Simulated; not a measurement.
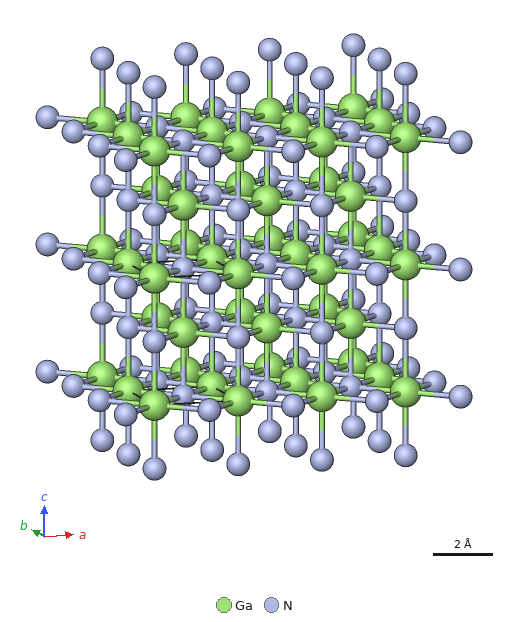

*The structure (ball-and-stick view of the cell 2 times as large as that of the calculation, set on its symmetry axes, repeated 3 × 2 × 2, seen slightly off an axis; bonded neighbours outside the cell are drawn too).*

Run report: GaN, band-structure calculation (part 1 of 2)

- system: GaN (I4/mmm, 2 atoms in the cell)
- method: DFT, HSE06, plane waves, PAW, no spin polarisation (unnamed code)

The structure was built on a prototype by a generator. The geometry comes from this level: r2SCAN (a point of a series of strains). It belongs to a series of runs on one base structure; here: uniaxial_z strain +4.1%.

### The program's output
```
Warning: output.stress: scf.convergence.dr2_threshold = 1e-7 eV (the SCF's general default) is looser than the 2e-10 eV advised for a printed stress (1e-10 eV for each atom of the cell: 2). What an SCF threshold leaves in a stress goes as its square root, and in the free energy as the threshold itself, and one threshold admits the most on a small cell: of the crystals measured, under no hybrid functional and no lock of the moments, on runs that ended without the residual-converged pass, on stresses that held no estimate of that error, the worst erred by over 100 MPa in a component at 1e-7 eV an atom and by under 5 at 1e-10. Set scf.convergence.dr2_threshold to 2e-10 eV or tighter. The threshold is an SCF's pass mark: one that does not reach it within its budget of iterations ends unconverged, or closes short of it on a stop that the run arms, and scf.convergence.dr2_threshold's page says what that costs each kind of run
Warning: output.stress: scf.exx.energy_threshold = 1e-6 eV is looser than the 2e-8 eV advised for a stress under a hybrid functional (1e-8 eV for each atom of the cell: 2). Every SCF of the exchange loop can meet its threshold on dr2 while the loop round them stops early: no threshold on dr2 bounds what that leaves in the stress. Set scf.exx.energy_threshold to 2e-8 eV or tighter. The threshold is the loop's pass mark: a loop that does not reach it within its budget of cycles ends unconverged, and scf.exx.energy_threshold's page has the law
scf.n_extra_bands = 4 over 9 filled bands (N_el = 18.0): the run solves 13 bands
Engine: dft, x86_64-unknown-linux-gnu
Pseudopotentials: kind: paw
Pseudopotential: Ga, paw, valence charge 13, recommended cutoff 420 eV (normal), Ga.paw
Pseudopotential: N, paw, valence charge 5, recommended cutoff 420 eV (normal), N.paw
Functional definition: HSE06
  parameter a = 0.25
  parameter omega = 0.11/bohr
  exchange = pbe_x - a*pbe_x_sr(omega) + a*exact_x_sr(omega)
  correlation = pbe_c
davidson cushion auto → on  (no smearing: the cushion is to keep the highest requested band from converging to the state above it; pin scf.eigensolver.cushion to override)
Crystal: 2 atoms, lattice volume = 19.519 Å³
Basis set: ecut = 420 eV, 371 PW (Γ), exchange–correlation on 48×48×40 points (8 copies of the dense FFT grid, shifted against one another)
Bands: 13, of which v1, the nominal top of the filled ones, is band 9 counted from 1 (8 counted from 0)
Symmetry: 16 space group operations
Space group: I4/mmm (ITA 139), of the structure as read, at distance tolerance 2.7e-5 Å
k-points: 59 of 512
Non-local potential: Ga, projectors of the file, l = 0: 2, l = 1: 2, l = 2: 3, l = 3: 1
Non-local potential: N, projectors of the file, l = 0: 2, l = 1: 2, l = 2: 1
PAW form: soft (Blöchl's): semilocal exchange-correlation on the pseudo side does not see the compensation charge
PAW frozen core: Ga, regenerated for the run's functional, and the local potential with it (the file was generated under x = pbe(κ = 0.804, μ = 0.2195149727645171), c = pbe(β = 0.06672455060314922))
PAW frozen core: N, regenerated for the run's functional, and the local potential with it (the file was generated under x = pbe(κ = 0.804, μ = 0.2195149727645171), c = pbe(β = 0.06672455060314922))
PAW one-centre angular grid: Ga, 590 points (default); XC on 64 Gauss nodes
PAW one-centre angular grid: N, 110 points (default); XC on 64 Gauss nodes
Initial density: superposition of atomic densities (neutral atoms: chi_scale 0, normalization atom), corrected by the library's trained network
Initial wavefunctions: pseudopotential atomic-orbital guess
Functional: x = pbe(κ = 0.804, μ = 0.2195149727645171), c = pbe(β = 0.06672455060314922), warm-up for x = pbe(κ = 0.804, μ = 0.2195149727645171) + 0.25 (exact − pbe) at short range (hse, ω = 0.20786987370883472 Å⁻¹), c = pbe(β = 0.06672455060314922); HSE06 as pw.x's `hse` composes it (authors' and Libxc's form: `xc: wpbeh`)
SCF iter   1: F=—  HF=-4166.955362 eV  |F-HF|=—  |Δ(HF+E_count)|=         —  Δρ=2.82e-3  dr2=4.93e-4  ethr=1.77e-3  ⟨swp⟩=5.6  Hψ=3401  notcnv=0
preconditioner: auto → none  [insulator: Δε(μ)=0.257 eV  Ē_g=19.084 eV  n_scr=8 (ndim 8)  ℏωp=35.7 eV  f_vac=0.000]
SCF iter   2: F=—  HF=-4166.955627 eV  |F-HF|=—  |Δ(HF+E_count)|=   2.66e-4  Δρ=1.21e-3  dr2=1.11e-4  ethr=2.74e-6  ⟨swp⟩=4.2  Hψ=2617  notcnv=0  defer=3
SCF iter   3: F=—  HF=-4166.955677 eV  |F-HF|=—  |Δ(HF+E_count)|=   4.98e-5  Δρ=6.44e-4  dr2=5.25e-5  ethr=6.17e-7  ⟨swp⟩=3.0  Hψ=2069  notcnv=0
iter 4 solved again at ethr=4.81e-9 eV; its pass at ethr=2.92e-7 eV (dr2=8.67e-7 eV) is discarded
SCF iter   4: F=-4166.955665 eV  HF=-4166.955666 eV  |F-HF|=8.36e-7  |Δ(HF+E_count)|=   1.10e-5  Δρ=8.85e-5  dr2=9.15e-7  ethr=4.81e-9  ⟨swp⟩=3.0  Hψ=3850  notcnv=0
SCF 1 stopped early in 4 iterations: F = -4166.955665 eV  dr2 = 9.15e-7
  greatest PAW one-centre occupation: 0.997 electrons in one spin orbital (limit 2), on the Ga atom at site 0 (counted from 0), in its partial waves of l = 2
Initial density: handed on by an earlier stage of this run
Initial wavefunctions: those handed on with the density
Functional: x = pbe(κ = 0.804, μ = 0.2195149727645171) + 0.25 (exact − pbe) at short range (hse, ω = 0.20786987370883472 Å⁻¹), c = pbe(β = 0.06672455060314922); HSE06 as pw.x's `hse` composes it (authors' and Libxc's form: `xc: wpbeh`)
Exchange kernel: α = 0.2500, screened, ω = 0.2079 Å⁻¹, Wigner–Seitz truncation, v(0) = 1046.6629 eV·Å³, q-mesh 8×8×8, nearest image of the exchange supercell L = 23.86 Å, pair-density grid 12×12×12, without the augmentation charges, whose exchange is taken in its separable form by FFT convolution over the k-point mesh (sized by the pseudopotential files, 18×18×18 at the most), smooth part of the exact exchange by density-matrix convolution
Frozen-core exchange: fock
SCF iter   1: F=—  HF=-4167.422678 eV  |F-HF|=—  |Δ(HF+E_count)|=         —  Δρ=1.99e-2  dr2=2.74e-2  ethr=5.09e-8  ⟨swp⟩=6.6  Hψ=4342  notcnv=0
preconditioner: auto → none  [insulator: Δε(μ)=1.378 eV  Ē_g=22.359 eV  n_scr=8 (ndim 8)  ℏωp=35.7 eV  f_vac=0.000]
SCF iter   2: F=—  HF=-4167.409858 eV  |F-HF|=—  |Δ(HF+E_count)|=   1.28e-2  Δρ=5.69e-3  dr2=3.72e-3  ethr=5.09e-8  ⟨swp⟩=5.0  Hψ=3593  notcnv=0
SCF iter   3: F=—  HF=-4167.419396 eV  |F-HF|=—  |Δ(HF+E_count)|=   9.54e-3  Δρ=5.08e-3  dr2=1.75e-3  ethr=5.09e-8  ⟨swp⟩=4.3  Hψ=3326  notcnv=0
SCF iter   4: F=—  HF=-4167.419104 eV  |F-HF|=—  |Δ(HF+E_count)|=   2.92e-4  Δρ=1.63e-3  dr2=1.75e-4  ethr=5.09e-8  ⟨swp⟩=4.0  Hψ=3092  notcnv=0
SCF iter   5: F=—  HF=-4167.419238 eV  |F-HF|=—  |Δ(HF+E_count)|=   1.34e-4  Δρ=5.29e-4  dr2=3.78e-5  ethr=5.09e-8  ⟨swp⟩=4.0  Hψ=2650  notcnv=0
SCF iter   6: F=-4167.419222 eV  HF=-4167.419228 eV  |F-HF|=6.36e-6  |Δ(HF+E_count)|=   9.84e-6  Δρ=1.90e-4  dr2=8.97e-6  ethr=5.09e-8  ⟨swp⟩=3.0  Hψ=2537  notcnv=0
SCF 2 stopped early in 6 iterations: F = -4167.419222 eV  dr2 = 8.97e-6
hybrid outer 1: dexx = +1.082e-2 eV, tail = 4.23e-5 eV
Exchange kernel: α = 0.2500, screened, ω = 0.2079 Å⁻¹, Wigner–Seitz truncation, v(0) = 1046.6629 eV·Å³, q-mesh 8×8×8, nearest image of the exchange supercell L = 23.86 Å, pair-density grid 12×12×12, without the augmentation charges, whose exchange is taken in its separable form by FFT convolution over the k-point mesh (sized by the pseudopotential files, 18×18×18 at the most), smooth part of the exact exchange by density-matrix convolution
Frozen-core exchange: fock
SCF iter   1: F=—  HF=-4167.418916 eV  |F-HF|=—  |Δ(HF+E_count)|=         —  Δρ=6.28e-5  dr2=8.43e-7  ethr=1.18e-6  ⟨swp⟩=3.0  Hψ=1885  notcnv=0
preconditioner: auto → none  [insulator: Δε(μ)=1.466 eV  Ē_g=22.227 eV  n_scr=8 (ndim 8)  ℏωp=35.7 eV  f_vac=0.000]
SCF iter   2: F=—  HF=-4167.418917 eV  |F-HF|=—  |Δ(HF+E_count)|=   1.07e-6  Δρ=2.84e-5  dr2=1.18e-7  ethr=4.29e-9  ⟨swp⟩=4.0  Hψ=3007  notcnv=0
SCF iter   3: F=—  HF=-4167.418917 eV  |F-HF|=—  |Δ(HF+E_count)|=   4.66e-8  Δρ=8.11e-6  dr2=1.29e-8  ethr=4.92e-10  ⟨swp⟩=3.0  Hψ=2304  notcnv=0
SCF iter   4: F=—  HF=-4167.418917 eV  |F-HF|=—  |Δ(HF+E_count)|=   6.54e-8  Δρ=1.00e-5  dr2=1.86e-8  ethr=1.97e-11  ⟨swp⟩=4.0  Hψ=2485  notcnv=0
SCF iter   5: F=-4167.418917 eV  HF=-4167.418917 eV  |F-HF|=2.73e-12  |Δ(HF+E_count)|=   6.08e-9  Δρ=2.78e-7  dr2=6.75e-11  ethr=1.97e-11  ⟨swp⟩=3.0  Hψ=2245  notcnv=0
SCF 3 converged in 5 iterations: F = -4167.418917 eV  dr2 = 6.75e-11
  Residual-converged pass: ⟨swp⟩=2.3  Hψ=1556  notcnv=0  max |occ|·‖R‖ = 2.4e-6 eV (tolerance 2.4e-6 eV)  dr2=6.68e-11  dr2_onsite=4.43e-12  max |Δocc| = 0.0e0
```

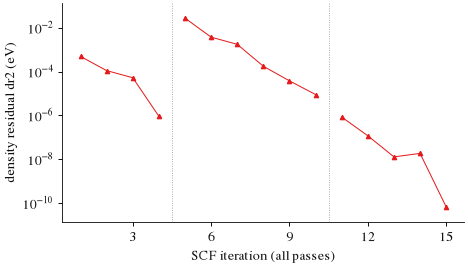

*Convergence of the self-consistent field: density residual dr2 against the SCF iteration. The run starts with a semilocal functional; after that each stretch between dotted lines is one SCF of the hybrid functional between two exact rebuilds of the exchange operator by the outer loop. Early passes are stopped at a loose threshold.*

The passes take 4, 6 and 5 iterations.

```
hybrid outer 2: dexx = +5.868e-7 eV, tail = 1.21e-8 eV, Δε = 4.73e-3 eV (about 9.81e-5 eV left of the loop's levels)
the search or the solves at the SCF's close seem to have found levels that the self-consistency loop had missed (the run counts 1). By its estimate they hold under 1e-12 electrons; where the run keeps them, the occupations were computed again with them
NSCF: frozen V_eff on 8 k-points
hybrid SCF converged: 2 outer / 11 inner (+4 warm-up), last move |dexx| = 5.87e-7 eV, tail = 1.21e-8 eV
Stability not checked: this state was not tested for a lower state beside it, because the functional holds exact exchange (a hybrid, or Hartree-Fock), whose exchange loop this test does not read (fock_operator; see scf.lower_state_search)
Free energy (F): -4167.418917 eV
Frozen-core exchange: fock
Harris-Foulkes:  -4167.418917 eV  (|F-HF|=2.73e-12)
Internal energy: -4167.418917 eV  (E = F + TS)
E sigma→0 (E₀):  -4167.418917 eV
Fermi energy:    11.877326 eV
--- Per-component energies (eV) ---
  E_band       = -4.032422
  E_kinetic    = 246.152312
  E_local      = -1698.687368  (includes V_loc(G=0)·N_el)
  E_nonlocal   = 477.516562
  E_hartree    = 798.112119
  E_xc         = -102.940508
  E_vxc        = -106.517695  (∫ρ·V_xc dr)
  E_exx        = -61.906851  (= α·E_x^exact, valence–valence)
  E_paw        = -2089.466345  (= ΣΔE_a)
  E_vpaw       = -394.906849  (= ΣTr[D̂ρ^β])
  E_aug_tail   = -0.000028  (compensation charges beyond the density's cutoff)
  E_ewald      = -1736.288910
  E_core_change = 0.090099  (= ΣΔE_core)
  E_smearing   = -0.000000  (= −TS)
  E_closure    = 0.000000  (closes the sum)
  Σ components = -4167.418917   (vs F -4167.418917, Δ=0.00e0)
--- Forces (eV/Å), atoms counted from 1 ---
  atom   1  Ga    -0.00000000     0.00000000     0.00000000
  atom   2  N      0.00000000     0.00000000     0.00000000
  max |Σ_I F_I| component: 6.11e-30 eV/Å
--- Stress (GPa, compression-positive) ---
       -8.124933       0.000000       0.000000
        0.000000      -8.124933       0.000000
        0.000000       0.000000     -13.286429
  P = ⅓ Tr σ = -9.8454 GPa (-98.454 kbar)
--- Band table (eV; the first three rows and the last of 59) ---
  k-point 0: bands = ["-6.7630", "-4.5876", "-4.5731", "-4.5731", "-4.5633", "-4.5240", "11.2305", "11.2305", "11.5989", "14.9575", "27.4786", "27.8124", "27.8124"]
  k-point 1: bands = ["-6.4532", "-4.5945", "-4.5864", "-4.5708", "-4.5480", "-4.5345", "9.5807", "11.2870", "11.4880", "16.3450", "24.7342", "26.2727", "27.1288"]
  k-point 2: bands = ["-5.5943", "-4.6586", "-4.6377", "-4.5859", "-4.4863", "-4.4798", "6.7730", "11.4455", "11.4767", "17.7690", "22.7590", "24.1684", "24.9695"]
  k-point 58: bands = ["-5.9644", "-4.7206", "-4.4466", "-4.3514", "-4.3514", "-1.1959", "4.3366", "8.8556", "8.8556", "13.7568", "21.0390", "25.1048", "28.3269"]
```

The HSE06 single point behind this (2 atoms in its input) took 18 s of wall time on 4 threads of Intel Xeon 6975P-C (Granite Rapids). Command: `dft run input.yaml --threads 4 --pin off --max-ram 3686MiB --backend cpu --events-out ev --progress --plain --runs-dir out`. The host was shared, so the time is rough. The unnamed code was a development build.
